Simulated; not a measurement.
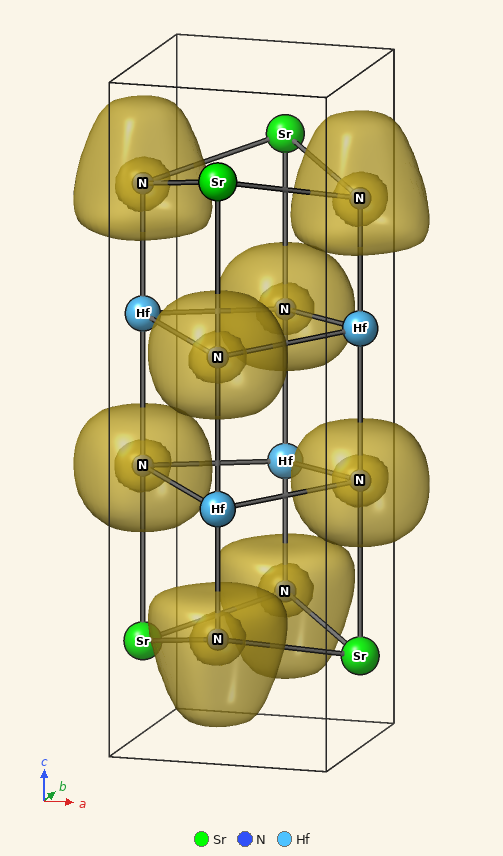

The picture shows: SrHfN2. Isosurface of the ELF at 0.65 (yellow), seen slightly off an axis. Only the valence region is drawn (cores and ρ < 0.01 e/Å³ removed). Sticks mark near contacts.

Space group P4/nmm; started from the II-IV-N2 ordering on rocksalt lattice prototype, which need not be the ambient phase.

The calculation used DFT, r2SCAN, plane waves, PAW.

Core electrons are frozen (PAW), and the valence fields are smoothed inside the atomic spheres.

### Describe the localisation domains.

The surface consists of four regions wrapped around N (the valence shell of each), counted in one cell of 8 atoms. Regions shared between cells count once. Along the contacts the grid gives the following. Hf–N (1.99 Å): the ELF peaks at about 0.80 in the valence shell of N, 0.6 Å from its nucleus, and drops to about 0.25 between the two atoms (no shared electron pair shows on this line). Sr–N (2.45 Å): the ELF peaks at about 0.80 in the valence shell of N, 0.6 Å from its nucleus, and drops to about 0.15 between the two atoms; a largely ionic contact.

The r2SCAN single point behind this (8 atoms in its input) took 18 s on 2 threads of AMD EPYC 7R13 (Zen 3), with a peak memory of 0.97 GiB. Launch command: `dft run input.yaml --threads 2 --pin off --max-ram 20275MiB --backend cpu --events-out ev --progress --plain --runs-dir out`. The host was shared, and the program was a development build.
